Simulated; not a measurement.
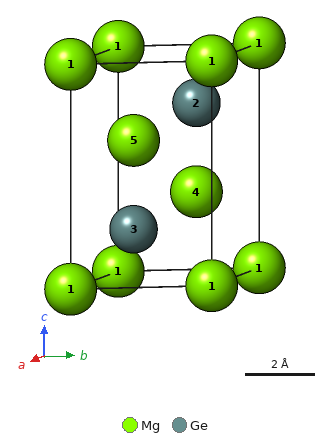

**Figure 1.** The structure (spheres-only view of the reduced cell, seen slightly off an axis; atoms are numbered from 1 in the order of the input).

**Single-point calculation, with input and output: Mg$_{3}$Ge$_{2}$**

The run: single-point calculation of Mg$_{3}$Ge$_{2}$ (P-3m1, 5 atoms in the cell). Method and program: DFT, PBE, plane waves, PAW, spin-polarised.

The structure is a generated one, with these elements put on the sites of a known structure type; it need not be a known phase. Some settings of this run were made unusual or wrong on purpose. Figures and captions count atoms from 1; the log counts them from 0 in places.

What the program printed
```
Warning: the atoms were moved onto the symmetric positions of the space group found under crystal.symmetry.tolerance 3.0e-4 (fractional; no operation is sought that the atoms, as they stand in a round, miss by more than twice it, and no atom is moved by as much as it), and the run uses the moved positions. Before a round's move an operation carried an atom to 4.20e-4 Å from where it should land, the largest such distance. Atom 1 (counting from 0) moved farthest, by 2.43e-4 Å; the longest move in fractions of the cell, of whichever atom, is 0.24 of the tolerance, in 1 round. To run the atoms as typed, lower crystal.symmetry.tolerance until the operations that they miss are no longer found, or set crystal.symmetry.detect: false (a key that needs symmetry detection or time reversal refuses this as the deck is read). The positions used, in the order of the run's atom list: position: [0.0, 0.0, 0.0]; position: [0.3333333333333333, 0.3333333333333333, 0.235]; position: [0.6666666666666666, 0.6666666666666666, 0.765]; position: [0.3333333333333333, 0.3333333333333333, 0.63]; position: [0.6666666666666666, 0.6666666666666666, 0.37]; The lattice was moved too: crystal.lattice misses the space group found at crystal.symmetry.tolerance 3.0e-4 in a digit that the deck types, which is why this is a warning: making the lattice exact moves one of its numbers by a whole unit of that number's last typed decimal, or more. The operation that it misses by the most changes a squared length by the fraction 2.11e-6. The run uses the lattice that is a stretch of the typed one, with no rotation, onto the one that keeps every operation to a double's rounding (on a very oblique basis the stretch itself rounds by more); the deck's lattice vector that moved farthest moved by 2.56e-6 Å. To run the lattice as typed, set crystal.symmetry.tolerance under 2.10e-6, the least fraction by which an operation that the lattice misses changes a squared length (the same key also sets how far an atom may lie from its image, so lowering it can lose operations that the atoms keep only within it), or set crystal.symmetry.detect: false, as for the atoms. crystal.lattice made exact, in Å and degrees: [[2.100932720780146, 3.6389222156751306, 0.0], [-2.100932720780146, 3.6389222156751306, 0.0], [0.0, 0.0, 6.642314]]. Pasted over the deck's crystal.lattice, beside positions in fractional coordinates, it runs the same cell (given as lengths and angles, that cell in the form's own orientation, a rigid turn of the misfit's size from the one run here, for which a checkpoint.post_process_only pass over this run's state can be refused: where this run relaxes nothing, give such a pass this deck's own crystal.lattice, as typed; behind a relaxation, as crystal.lattice, the state's own cell, identity.cell in its checkpoint.json), and a matrix so pasted ends this notice, except on a very skew basis of the lattice, where the rounding of the pasted numbers themselves can read as a misfit: the cell is then moved again, and that move is told again. The lattice as run is in this notice's lattice.as_run_ang field (Run.prep()["deck_notices"] in Python, the deck_notice line of an events file, deck_notices of dft run --dry-run=json, or deck_notices in record.json in the deck's checkpoint.write directory).
Engine: dft, aarch64-unknown-linux-gnu
Pseudopotentials: kind: paw
Pseudopotential: Mg, paw, valence charge 10, recommended cutoff 420 eV (normal), Mg.paw
Pseudopotential: Ge, paw, valence charge 14, recommended cutoff 420 eV (normal), Ge.paw
Functional definition: PBE
  parameter kappa = 0.804
  parameter beta = 0.06672455060314922
  exchange = pbe_x(kappa = kappa, mu = beta*pi^2/3)
  correlation = pbe_c(beta = beta)
Crystal: 5 atoms, lattice volume = 101.563 Å³
Basis set: ecut = 420 eV, 1925 PW (Γ), exchange–correlation on 60×60×90 points (8 copies of the dense FFT grid, shifted against one another)
Bands: 36, of which v1, the nominal top of the filled ones, is band 29 counted from 1 (28 counted from 0)
Symmetry: 12 space group operations
Space group: P-3m1 (ITA 164), of the structure as read, at distance tolerance 1.4e-3 Å
Magnetic group: BNS 164.85 (UNI 1315), of the structure as read, at distance tolerance 1.4e-3 Å
k-points: 12 of 75
Non-local potential: Mg, projectors of the file, l = 0: 3, l = 1: 2, l = 2: 1
Non-local potential: Ge, projectors of the file, l = 0: 2, l = 1: 2, l = 2: 3, l = 3: 1
PAW form: soft (Blöchl's): semilocal exchange-correlation on the pseudo side does not see the compensation charge
PAW one-centre angular grid: Mg, 110 points (default); XC on 64 Gauss nodes
PAW one-centre angular grid: Ge, 590 points (default); XC on 64 Gauss nodes
Initial density: superposition of atomic densities (chi_scale 0.1, normalization cell, long waves kept (reshape's long-wave potential 0.03 eV rms))
Starting moments: Σ|m| = 1 μB on 5 of 5 sites
Initial wavefunctions: pseudopotential atomic-orbital guess
Functional: x = pbe(κ = 0.804, μ = 0.2195149727645171), c = pbe(β = 0.06672455060314922)
iter 1 solved again at ethr=1.38e-3 eV; its pass at ethr=3.10e-3 eV (dr2=7.99e-1 eV) is discarded
SCF iter   1: F=—  HF=-14361.182897 eV  |F-HF|=—  |Δ(HF+E_count)|=         —  Δρ=2.80e-2 (↑2.10e-2 ↓2.80e-2)  dr2=8.06e-1  dr2_m=3.86e-1  M=1.000 μB ∫|m|=1.000 μB  β_m=1.00  ethr=1.38e-3  ⟨swp⟩=1.0  Hψ=4421  notcnv=0
preconditioner: auto → Kerker (q_TF=auto, 2.485 Å⁻¹)  [metal: Δε(μ)=0.033 eV  Ē_g=7.868 eV  σ=0.285 eV  W_gap=0.07  n_scr=22 (ndim 8)  ℏωp=13.8 eV  f_vac=0.000  D(μ)=2.35/eV (n_scr^D=22)]
spin=Collinear: Kerker preconditioning applied to the charge; magnetization (m = ρ↑ − ρ↓) channel mixes plain (no charge-response kernel on spin).
SCF iter   2: F=—  HF=-14361.137984 eV  |F-HF|=—  |Δ(HF+E_count)|=         —  Δρ=1.15e-2 (↑1.05e-2 ↓1.15e-2)  dr2=5.12e-1  dr2_m=8.81e-3  M=0.431 μB ∫|m|=0.439 μB  β_m=0.30  ethr=1.38e-3  ⟨swp⟩=1.0  Hψ=865  notcnv=0
Mixer restart at iter 2: flushing history
SCF iter   3: F=—  HF=-14361.224189 eV  |F-HF|=—  |Δ(HF+E_count)|=   8.62e-2  Δρ=9.07e-3 (↑7.89e-3 ↓9.07e-3)  dr2=3.34e-1  dr2_m=6.08e-3  M=0.363 μB ∫|m|=0.369 μB  β_m=0.30  ethr=8.82e-4  ⟨swp⟩=1.0  Hψ=864  notcnv=0
SCF iter   4: F=—  HF=-14361.264431 eV  |F-HF|=—  |Δ(HF+E_count)|=   4.02e-2  Δρ=3.51e-3 (↑2.90e-3 ↓3.51e-3)  dr2=2.36e-2  dr2_m=4.45e-3  M=0.299 μB ∫|m|=0.304 μB  β_m=0.30  ethr=5.76e-4  ⟨swp⟩=3.0  Hψ=1626  notcnv=0
SCF iter   5: F=—  HF=-14361.279637 eV  |F-HF|=—  |Δ(HF+E_count)|=   1.52e-2  Δρ=2.47e-3 (↑2.15e-3 ↓2.47e-3)  dr2=8.13e-3  dr2_m=3.17e-3  M=0.252 μB ∫|m|=0.257 μB  β_m=0.30  ethr=4.08e-5  ⟨swp⟩=2.7  Hψ=1519  notcnv=0
SCF iter   6: F=—  HF=-14361.290592 eV  |F-HF|=—  |Δ(HF+E_count)|=   1.10e-2  Δρ=1.66e-3 (↑1.64e-3 ↓1.66e-3)  dr2=8.84e-4  dr2_m=2.28e-3  M=0.212 μB ∫|m|=0.216 μB  β_m=0.30  ethr=1.40e-5  ⟨swp⟩=2.0  Hψ=1536  notcnv=0
SCF iter   7: F=—  HF=-14361.297296 eV  |F-HF|=—  |Δ(HF+E_count)|=   6.70e-3  Δρ=1.35e-3 (↑1.35e-3 ↓1.33e-3)  dr2=2.17e-4  dr2_m=1.61e-3  M=0.180 μB ∫|m|=0.183 μB  β_m=0.30  ethr=1.52e-6  ⟨swp⟩=2.0  Hψ=1555  notcnv=0
SCF iter   8: F=—  HF=-14361.301227 eV  |F-HF|=—  |Δ(HF+E_count)|=   3.93e-3  Δρ=1.13e-3 (↑1.13e-3 ↓1.10e-3)  dr2=8.16e-5  dr2_m=1.14e-3  M=0.153 μB ∫|m|=0.156 μB  β_m=0.30  ethr=3.74e-7  ⟨swp⟩=2.0  Hψ=1557  notcnv=0
SCF iter   9: F=—  HF=-14361.303533 eV  |F-HF|=—  |Δ(HF+E_count)|=   2.31e-3  Δρ=9.48e-4 (↑9.48e-4 ↓9.30e-4)  dr2=3.74e-5  dr2_m=8.12e-4  M=0.130 μB ∫|m|=0.133 μB  β_m=0.30  ethr=1.41e-7  ⟨swp⟩=2.1  Hψ=1467  notcnv=0
Mixer restart at iter 9: flushing history
spin-set hold released at iteration 9 (site moments contracting): the magnetisation degrees of freedom join the quasi-Newton model from the next iteration; the mixer history was flushed
SCF iter  10: F=—  HF=-14361.304943 eV  |F-HF|=—  |Δ(HF+E_count)|=   1.41e-3  Δρ=7.98e-4 (↑7.98e-4 ↓7.89e-4)  dr2=2.65e-5  dr2_m=5.82e-4  M=0.111 μB ∫|m|=0.114 μB  β_m=0.65  ethr=6.45e-8  ⟨swp⟩=2.0  Hψ=1558  notcnv=0
SCF iter  11: F=—  HF=-14361.307557 eV  |F-HF|=—  |Δ(HF+E_count)|=   2.61e-3  Δρ=2.61e-4 (↑2.58e-4 ↓2.61e-4)  dr2=5.25e-6  dr2_m=6.23e-5  M=0.037 μB ∫|m|=0.038 μB  β_m=0.82  ethr=4.56e-8  ⟨swp⟩=3.0  Hψ=1726  notcnv=0
SCF iter  12: F=—  HF=-14361.307816 eV  |F-HF|=—  |Δ(HF+E_count)|=   2.60e-4  Δρ=5.51e-5 (↑5.42e-5 ↓5.51e-5)  dr2=9.00e-7  dr2_m=2.68e-6  M=0.007 μB ∫|m|=0.008 μB  β_m=0.91  ethr=9.05e-9  ⟨swp⟩=3.0  Hψ=1614  notcnv=0
SCF iter  13: F=—  HF=-14361.307829 eV  |F-HF|=—  |Δ(HF+E_count)|=   1.25e-5  Δρ=7.17e-6 (↑6.11e-6 ↓7.17e-6)  dr2=1.47e-7  dr2_m=2.64e-8  M=0.000 μB ∫|m|=0.000 μB  β_m=0.94  ethr=1.55e-9  ⟨swp⟩=3.0  Hψ=1716  notcnv=0
SCF iter  14: F=—  HF=-14361.307829 eV  |F-HF|=—  |Δ(HF+E_count)|=   1.06e-7  Δρ=2.98e-6 (↑2.98e-6 ↓2.92e-6)  dr2=5.99e-8  dr2_m=2.67e-9  M=-0.000 μB ∫|m|=0.000 μB  β_m=0.92  ethr=1.72e-10  ⟨swp⟩=6.0  Hψ=3550  notcnv=0
SCF iter  15: F=—  HF=-14361.307829 eV  |F-HF|=—  |Δ(HF+E_count)|=   4.82e-9  Δρ=1.62e-6 (↑1.62e-6 ↓1.44e-6)  dr2=1.74e-8  dr2_m=2.67e-10  M=-0.000 μB ∫|m|=0.000 μB  β_m=0.83  ethr=1.03e-10  ⟨swp⟩=3.8  Hψ=2308  notcnv=0
SCF iter  16: F=—  HF=-14361.307829 eV  |F-HF|=—  |Δ(HF+E_count)|=   4.76e-9  Δρ=8.46e-7 (↑8.46e-7 ↓7.97e-7)  dr2=3.91e-9  dr2_m=3.49e-10  M=-0.000 μB ∫|m|=0.000 μB  β_m=0.92  ethr=3.00e-11  ⟨swp⟩=3.0  Hψ=2053  notcnv=0
SCF iter  17: F=-14361.307829 eV  HF=-14361.307829 eV  |F-HF|=1.38e-10  |Δ(HF+E_count)|=   1.68e-9  Δρ=2.44e-7 (↑2.44e-7 ↓2.41e-7)  dr2=7.63e-11  dr2_m=4.93e-11  M=-0.000 μB ∫|m|=0.000 μB  ethr=6.75e-12  ⟨swp⟩=3.0  Hψ=1804  notcnv=0
SCF 1 converged in 17 iterations: F = -14361.307829 eV  dr2 = 7.63e-11
  greatest PAW one-centre occupation: 1.000 electrons in one spin orbital (limit 2), on the Mg atom at site 4 (counted from 0), in its partial waves of l = 0
```

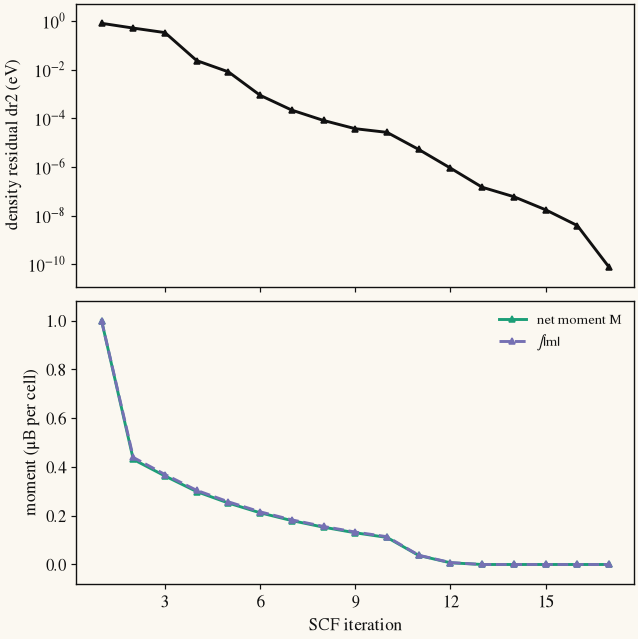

**Figure 2.** Convergence of the self-consistent field: density residual dr2 and magnetic moment against the SCF iteration. The residual falls at every step. The net moment goes from 1.0 to 0.0 μB per cell, and ∫|m| falls to zero.

```
WARN: the starting moments were not kept: the SCF closed with an absolute magnetisation of 1.7e-5 μB, where they sum to 1 μB in size (5 sites). That is at most 0.1 of that sum. Measured as dr2_m measures the in/out step, that magnetisation stands 1.8e-11 eV from none, at or under the dr2_threshold of 1.0e-7 eV: it is no larger than a step whose dr2_m would equal this threshold. The system may hold no moment; this SCF shows only that its start led to no more than that. To try another start: raise the starting moments (crystal.atoms[].spin, magnetization.per_species, magnetization.initial_magnetization, or on a non-collinear deck that types none of these the spinor_matrix: blocks that start its atoms; where the total moment is fixed, keep their sum and leave initial_magnetization as it is; typed ones take the place of any that the run laid by itself, positive ones on a crystal's lanthanoids without a Hubbard term where scf.initial_density.shell_occupations: [] is typed) or, if the notice of its spin-set hold's release reads "site moments contracting" or "site moments show no strong build", lengthen the hold (scf.mixing.spin_hold: { on: { confirm: 4 } }). Each may lead to a state that holds a moment. A second SCF, from the converged charge density, with the starting moments and any scf.initial_density.shell_occupations laid on it anew, would have followed, and was not run: the deck does not ask for one (magnetization.retry_lost_moments is false, the default). To let it run, set magnetization.retry_lost_moments: true and run the deck again, where that key's refused combinations let it; where memory then withholds it, that run's warning says so.
SCF converged after 17 iterations
Magnetization: -0.0000 μB (29.0000 up, 29.0000 down)
Absolute magnetization: 0.0000 μB (∫|ρ↑−ρ↓|, with the PAW one-centre terms)
Spin contamination: 0.0000 ħ² per cell (⟨S²⟩ above its minimum at these occupations)
Per-site moments (μB) at R_I (Å): [(-7.07545516226324e-7, 1.189958470521519), (-1.1781475431903096e-6, 1.066878241412954), (-1.1781475433013425e-6, 1.0668782414129543), (1.7911377417545745e-7, 1.0668782414129543), (1.791137742061568e-7, 1.066878241412954)]
Free energy (F): -14361.307829 eV
Harris-Foulkes:  -14361.307829 eV  (|F-HF|=1.38e-10)
Internal energy: -14361.186535 eV  (E = F + TS)
E sigma→0 (E₀):  -14361.247182 eV
Entropy (-TS):   -0.121294 eV (-24.259 meV/atom)
Fermi energy:    7.354319 eV
--- Per-component energies (eV) ---
  E_band       = -1316.143068
  E_kinetic    = 452.960718
  E_local      = -9545.364039  (includes V_loc(G=0)·N_el)
  E_nonlocal   = 1121.176037
  E_hartree    = 3801.056117
  E_xc         = -239.840096
  E_vxc        = -243.702734  (∫ρ·V_xc dr)
  E_paw        = -4913.272458  (= ΣΔE_a)
  E_vpaw       = -703.325787  (= ΣTr[D̂ρ^β])
  E_aug_tail   = 0.000694  (compensation charges beyond the density's cutoff)
  E_ewald      = -5037.903507
  E_smearing   = -0.121294  (= −TS)
  E_closure    = -0.000000  (closes the sum)
  Σ components = -14361.307829   (vs F -14361.307829, Δ=0.00e0)
--- Forces (eV/Å), atoms counted from 1 ---
  atom   1  Mg     0.00000000     0.00000000     0.00000000
  atom   2  Ge    -0.00000000     0.00000000    -1.03559761
  atom   3  Ge     0.00000000    -0.00000000     1.03559761
  atom   4  Mg     0.00000000     0.00000000     0.53592643
  atom   5  Mg     0.00000000    -0.00000000    -0.53592643
  max |Σ_I F_I| component: 2.31e-18 eV/Å
--- Stress (GPa, compression-positive) ---
        7.371054      -0.000000       0.000000
       -0.000000       7.371054       0.000000
        0.000000       0.000000       5.145366
  P = ⅓ Tr σ = 6.6292 GPa (66.292 kbar)
--- Band table (eV; the first three rows and the last of 24) ---
  k-point 0 ↑: bands = ["-68.5031", "-67.9776", "-67.9736", "-35.2570", "-35.2557", "-35.2557", "-34.7396", "-34.7396", "-34.7382", "-34.7242", "-34.7242", "-34.7231", "-16.3894", "-16.3891", "-16.3861", "-16.3861", "-16.3845", "-16.3845", "-16.3639", "-16.3639", "-16.3619", "-16.3619", "-2.6127", "-0.8336", "2.7778", "7.4609", "7.4609", "8.3455", "8.3455", "8.7059", "10.1908", "10.3734", "11.8683", "11.8683", "12.7800", "13.0828"]
  k-point 1 ↑: bands = ["-68.5031", "-67.9776", "-67.9736", "-35.2570", "-35.2557", "-35.2557", "-34.7396", "-34.7396", "-34.7382", "-34.7242", "-34.7242", "-34.7231", "-16.3894", "-16.3892", "-16.3859", "-16.3859", "-16.3847", "-16.3847", "-16.3641", "-16.3641", "-16.3618", "-16.3618", "-2.3047", "-1.4832", "4.0283", "6.5589", "7.6619", "7.6619", "8.1269", "8.1269", "10.3893", "11.1342", "11.5684", "11.5684", "12.3390", "12.3390"]
  k-point 2 ↑: bands = ["-68.5031", "-67.9773", "-67.9739", "-35.2570", "-35.2559", "-35.2557", "-34.7411", "-34.7403", "-34.7394", "-34.7236", "-34.7231", "-34.7221", "-16.3889", "-16.3885", "-16.3866", "-16.3862", "-16.3849", "-16.3839", "-16.3639", "-16.3630", "-16.3622", "-16.3610", "-2.2553", "-0.6168", "3.1861", "5.3629", "6.5186", "6.7530", "8.2266", "8.2304", "10.2207", "11.3806", "11.6419", "12.1856", "12.7548", "12.9163"]
  k-point 11 ↓: bands = ["-68.5030", "-67.9760", "-67.9751", "-35.2569", "-35.2564", "-35.2560", "-34.7432", "-34.7421", "-34.7417", "-34.7224", "-34.7211", "-34.7207", "-16.3888", "-16.3882", "-16.3868", "-16.3853", "-16.3844", "-16.3840", "-16.3629", "-16.3623", "-16.3615", "-16.3602", "-0.7284", "-0.5065", "3.2287", "3.6424", "4.6208", "5.4552", "6.6578", "7.3260", "9.9959", "11.1060", "11.4141", "11.6641", "12.6948", "13.8453"]
```

This output came from the following input.

The input
```yaml
crystal:
  lattice:
    - [2.100934, 3.63892, 0.0]
    - [-2.100934, 3.63892, 0.0]
    - [0.0, 0.0, 6.642314]
  atoms:
    - { symbol: Mg, position: [0.0, 0.0, 0.0] }
    - { symbol: Ge, position: [0.3333, 0.3334, 0.235] }
    - { symbol: Ge, position: [0.6667, 0.6666, 0.765] }
    - { symbol: Mg, position: [0.3333, 0.3334, 0.63] }
    - { symbol: Mg, position: [0.6667, 0.6666, 0.37] }
  symmetry: { tolerance: 0.0003 }
kpoints:
  mp_grid: { grid: [5, 5, 3], shift: [0, 0, 0] }
magnetization:
  spin_polarized: true
  initial_magnetization: 1
scf:
  occupations: { method: gaussian, width: 0.2846 }
  max_iter: 80
hamiltonian:
  pseudopotentials: { kind: paw }
  xc: pbe
basis:
  ecutwfc: 420
output:
  forces: true
  stress: true
  eigenvalues: true
```

Run as:
```bash
dft run input.yaml --threads 1 --pin off --max-ram 2560MiB --backend cpu --events-out ev --progress --plain --runs-dir out
```

Outcome

- outcome: converged
- space group (tolerance 0.01 Å): P-3m1 (164)
- electrons treated: 58
- free energy: −14361.3078 eV
- Fermi energy: 7.354 eV
- net moment of the cell: 0.00 μB
- integrated absolute moment: 0.00 μB
- pressure: 6.63 GPa
- largest force (length of the vector): 1.036 eV/Å
- hardware: 1 thread of an Arm (aarch64) CPU, shared host
- wall time: 18 s
- peak memory: 0.36 GiB

Notes

A setting was made wrong on purpose: a spin that needn't suit the system (`magnetization`). It hardly changed the energy here: the run converged to that of the sound run within 1 meV per atom. The program warns: starting moments were lost or changed; the structure was made exactly symmetric.
